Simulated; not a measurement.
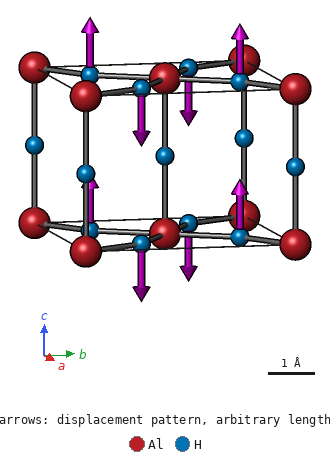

One vibrational mode of crystalline AlH$_{3}$ (a generated structure) at the zone centre. The purple arrows are the displacements of the atoms (eigenvector over the root of the mass), of arbitrary overall length and sign. Style: ball-and-stick. Shown: the cell of the calculation, slightly off an axis.

These are results of DFT PBE, scalar-relativistic, plane waves, PAW, not measurements.

Input
```yaml
crystal:
  lattice:
    - [4.7177620769, 0.0, 0.0]
    - [0.0, 4.7177620769, 0.0]
    - [0.0, 0.0, 3.4306160193]
  atoms:
    - { symbol: Al, position: [0.5, 0.5, 0.0] }
    - { symbol: Al, position: [0.0, 0.0, 0.0] }
    - { symbol: H, position: [0.8112984656, 0.3112984656, 0.0] }
    - { symbol: H, position: [0.6887015344, 0.8112984656, 0.0] }
    - { symbol: H, position: [0.5, 0.5, 0.5] }
    - { symbol: H, position: [0.1887015344, 0.6887015344, 0.0] }
    - { symbol: H, position: [0.3112984656, 0.1887015344, 0.0] }
    - { symbol: H, position: [0.0, 0.0, 0.5] }
basis:
  ecutwfc: 420
kpoints:
  mp_grid: { grid: [6, 6, 8] }
hamiltonian:
  xc: pbe
scf:
  occupations: { method: fixed }
output:
  eigenvalues: true
phonons:
  method: dfpt
  dielectric: true
  rigid_motions: translations
  eigenvectors: true
  qmesh: [2, 2, 2]
  temperatures: { t_max: 1000, t_step: 100 }
  qpath:
    path:
      - [[0.0, 0.0, 0.0], [0.0, 0.5, 0.0], [0.5, 0.5, 0.0], [0.0, 0.0, 0.0], [0.0, 0.0, 0.5], [0.0, 0.5, 0.5], [0.5, 0.5, 0.5], [0.0, 0.0, 0.5]]
      - [[0.0, 0.5, 0.0], [0.0, 0.5, 0.5]]
      - [[0.5, 0.5, 0.0], [0.5, 0.5, 0.5]]
    npoints: 8
```

Command:
```bash
dft run input.yaml --threads 1 --pin off --max-ram 2048MiB --backend cpu --events-out ev --progress --plain --runs-dir out
```

Frequencies are those without the non-analytic (LO–TO) term.

Give the symmetry, activity and frequency of this mode.

This is the B₁u mode at 622 cm⁻¹, optical level 6 of 15, counted from below, silent by symmetry (neither infrared- nor Raman-active). The Al and H (2b) atoms stay at rest; all motion is along c; atoms of one kind move against one another, with no net shift of their sublattice; the Al–H bond lengths don't change to first order, so for these it is a bending, tilting or sliding motion.

Timing: the PBE phonon run behind this needed 4.7 min of wall time on one thread of Arm Neoverse V1, with a peak memory of 0.76 GiB. The host was shared, and the program was a development build.
